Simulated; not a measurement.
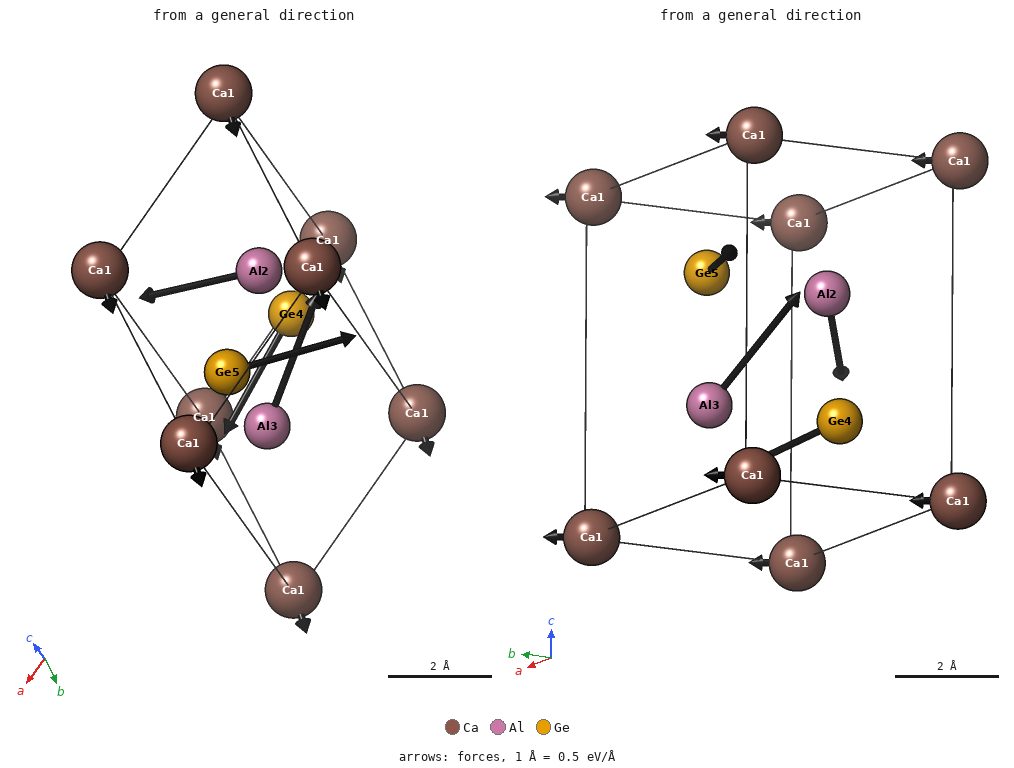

The image is a spheres-only drawing of a crystal, viewed from two general directions. The frame is the simulation cell; atoms at its boundary are shown with their periodic copies. The arrows are the computed forces on the atoms.

System: CaAl2Ge2. All computed values are from the program, DFT, PAW plane waves, PBEsol. Settings: plane waves up to 420 eV, k-points on a 5×5×3 grid, Gaussian smearing of 0.011 eV, no spin polarisation.

Question: Would an optimiser stop at this geometry?

Answer: No. The atoms still feel forces of up to about 1.3 eV/Å, far above a usual threshold of 0.01 to 0.03 eV/Å.

The picture shows a generated cell, made by putting these elements into a known structure type (the compound may or may not exist in this form), with the atoms shaken; the geometry isn't optimised. It was run through an electronic-structure code as a DFT input.

Timing: the run behind this (5 atoms in its input) took 73 s (wall time) on one thread (processor not recorded). The program was a development build.
